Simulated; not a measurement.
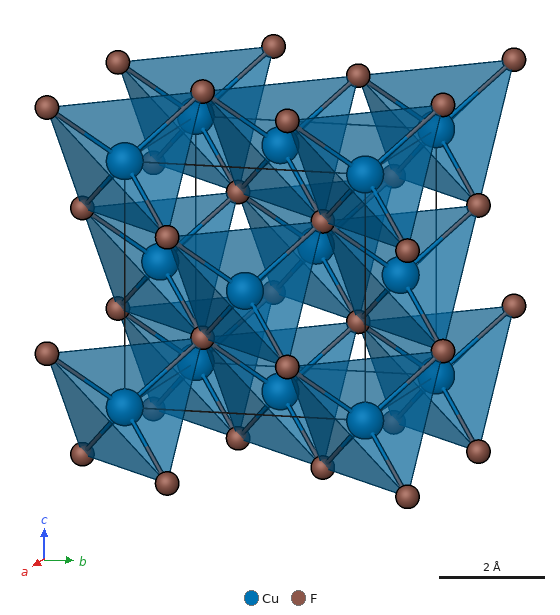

The starting point is solid CuF (built on the zincblende type) at its r2SCAN-relaxed geometry. The picture is a polyhedral view of the conventional cell (4 times the calculation's cell), seen slightly off an axis. Lengths and directions refer to the drawn axes.

Theory: DFT, PBE, plane waves, PAW. Settings: plane-wave cutoff 420 eV; k-point mesh 10 × 10 × 10; occupations fermi dirac; smearing width 0.02 eV; no spin polarisation.

The variant: The cell is strained by −2.0 % along [1 −1 1] and none across it (volume −2.0 %). The atoms were relaxed with r2SCAN under that strain, and this is a single point on that geometry.

Input file:
```yaml
crystal:
  lattice:
    - [-0.0318656436, 2.3580576288, 2.3580576288]
    - [2.3580576288, -0.0318656436, 2.3580576288]
    - [2.3580576288, 2.3580576288, -0.0318656436]
  atoms:
    - { symbol: Cu, position: [-0.0149398197, -0.0149398197, -0.0149398197] }
    - { symbol: F, position: [0.2649398197, 0.2649398197, 0.2649398197] }
kpoints:
  mp_grid: { grid: [10, 10, 10] }
  band_path:
    path:
      - [0.0, 0.0, 0.0]
      - [-0.5, -0.5, 0.0]
      - [-0.375, -0.375, 0.25]
      - [-0.375, 0.0, 0.375]
      - [0.0, 0.0, 0.5]
      - [-0.5, -0.25, 0.25]
      - [-0.15, -0.15, 0.0]
    npoints: 1
hamiltonian:
  xc: pbe
scf:
  occupations: { method: fermi_dirac, width: 0.02 }
  n_extra_bands: 4
output:
  forces: true
  stress: true
  eigenvalues: true
  write_density: true
  write_potential: true
  elf: true
  volumetric_format: npy
```

Command:
```bash
dft run input.yaml --threads 2 --pin off --max-ram 2211MiB --backend cpu --events-out ev --progress --plain --runs-dir out
```

What does the calculation give for the changed structure?

It costs 3.0 meV per atom. Pressure: 4.3 GPa before, 6.7 GPa after. The principal stresses (compression positive) are 2.1 GPa along [1 −1 1] and 9.0 GPa across it. The forces stay under 0.01 eV/Å. Among the bonded contacts that change: Cu–F 2.070 → 1.999 to 2.271 Å. The space group (tolerance 0.01 Å) goes from F-43m (No. 216) to R3m (No. 160).

Drawn alike, the variant:

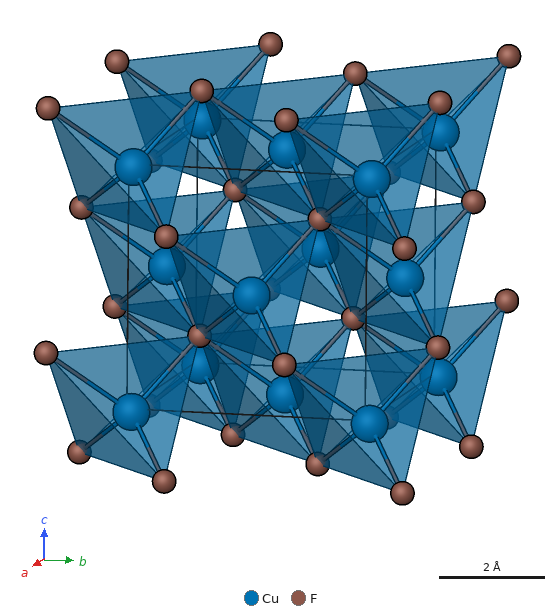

Run times: of two timed runs behind this (PBE single point; inputs of 2 atoms), the shorter needed 6.7 s of wall time and the longer 11 s, on 2 threads (processor not recorded). The program was a development build.
